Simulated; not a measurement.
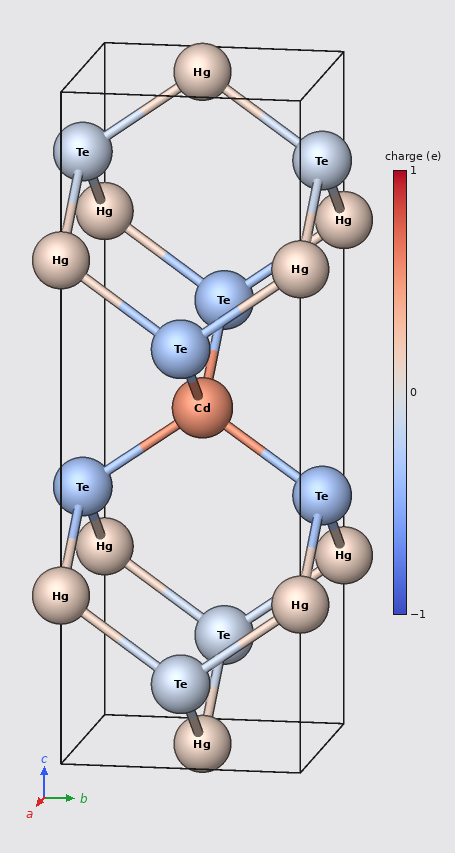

Crystal structure, ball-and-stick style, seen slightly off an axis. The edges of the simulation cell are marked. The atoms of this CdHg3Te4 cell are coloured by their Bader charge.

Method: DFT PBE, scalar-relativistic, plane waves, PAW; a 420 eV plane-wave basis, k-points on an 8×8×4 grid, Gaussian smearing of 0.1 eV, no spin polarisation.

**Which way does the charge move?**

Most positive: Cd; most negative: Te. Charges: about Cd +0.5 e; Hg +0.1 e; Te -0.3 to -0.1 e.

The starting point was a structure type filled with these elements by a generator (whether the compound takes this form wasn't checked). Earlier steps of the study may have refined or changed the cell and positions. A calculation with the program used it as input.

Timing: the PBE single point behind this (8 atoms in its input) needed 4.3 min on one thread of Intel Xeon 6975P-C (Granite Rapids), with a peak memory of 2 GiB. The host was shared, and the program was a development build.
